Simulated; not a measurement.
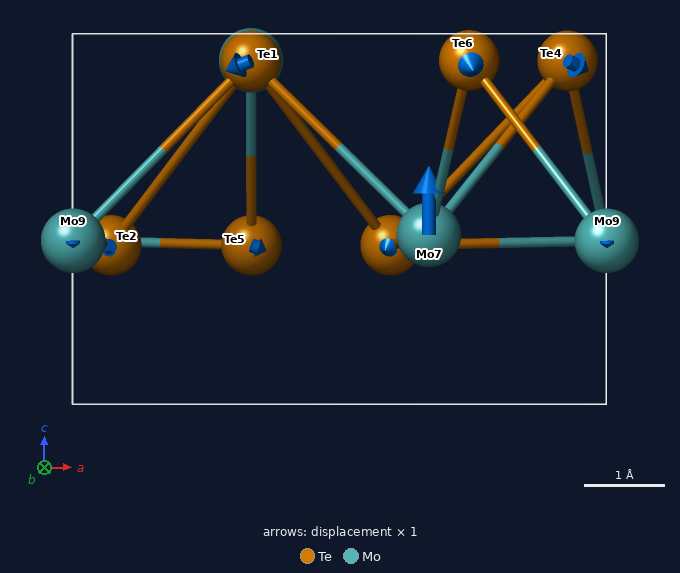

A relaxation of solid Te₂Mo (built on the K2O-143 type type). The starting structure is drawn; blue arrows show the displacements (the part carried along by the change of the cell is left out), at their true length.

Style: ball-and-stick. Shown: the cell of the calculation, reduced to other axes, along the b axis. Lengths and directions refer to the drawn axes.

Method: DFT, PBEsol, plane waves, PAW. Set-up: plane-wave cutoff 420 eV; k-point mesh 4 × 4 × 4; occupations fermi dirac; smearing width 0.03 eV; no spin polarisation; cell and atoms relaxed; force threshold 0.01 eV/Å; at most 120 steps.

Which element moves most?

Molybdenum: up to 0.87 Å, against 0.37 Å for tellurium.

Describe the change and its energy.

The energy falls by 3.561 eV per cell of the calculation in 9 accepted moves (10 points after the start). The largest force component goes from 0.64 to 0.0015 eV/Å. The pressure goes from −14.06 to 0.00 GPa. The SCF was repeated once at an unchanged geometry on a basis and grid sized afresh for the cell, which shifted the energy by 6.9 meV per cell of the calculation at most. The atom that moves furthest relative to the cell is a Mo atom (0.87 Å along +c). By element the largest moves are Mo 0.87 Å, Te 0.37 Å. Cell: a = b 7.742 → 7.215 Å (−6.8 %), c 4.657 → 4.411 Å (−5.3 %). Volume −17.8 %. Some distances before and after: Mo–Te 3.409 → 4.197 Å, Te–Te 4.055 → 3.333 Å, Mo–Te 3.221 → 2.753 Å, Mo–Te 3.258 → 2.852 Å. Among the angles between lasting bonds that change: Te–Mo–Te 139.5° → 180.0°, Te–Mo–Te 139.6° → 180.0°, Te–Mo–Te 78.7° → 105.9°. The space group (tolerance 0.01 Å) goes from P1 (No. 1) to P-3 (No. 147).

Timing: the PBEsol relaxation behind this (9 atoms in its input) took 3.6 min of wall time on 2 threads of AMD EPYC 7R13 (Zen 3), with a peak memory of 1 GiB. Launch command: `dft run input.yaml --threads 2 --pin off --max-ram 29491MiB --backend cpu --events-out ev --progress --plain --runs-dir out`. The host was shared with other jobs. The program was a development build.
